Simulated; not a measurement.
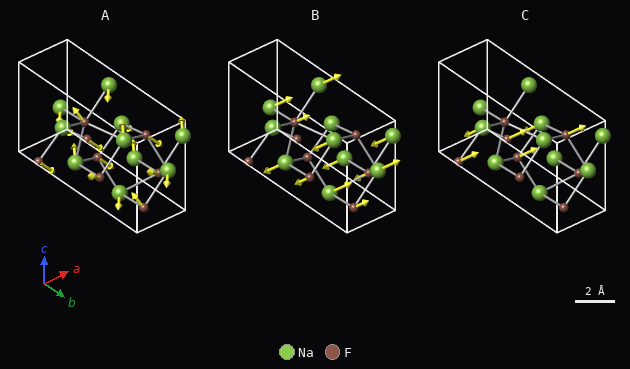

Modes of solid NaF (a generated structure), space group Amm2 (No. 38), at the zone centre. Displacements are drawn as yellow arrows; their common scale and sign are arbitrary. Style: ball-and-stick. Shown: the conventional cell (2 times the calculation's cell), from a free direction. Lengths and directions refer to the drawn axes.

Method: DFT PBE, scalar-relativistic, plane waves, PAW.

Frequencies are those without the non-analytic (LO–TO) term.

> Which are infrared-active and which Raman-active?

A is B₂, infrared- and Raman-active by symmetry (241 cm⁻¹). B is A₂, Raman-active by symmetry (125 cm⁻¹). C is B₁, infrared- and Raman-active by symmetry (290 cm⁻¹).

Timing: the PBE phonon run behind this took 15 min of wall time on one thread of Arm Neoverse V1, with a peak memory of 1.5 GiB. The host was shared, and the program was a development build.
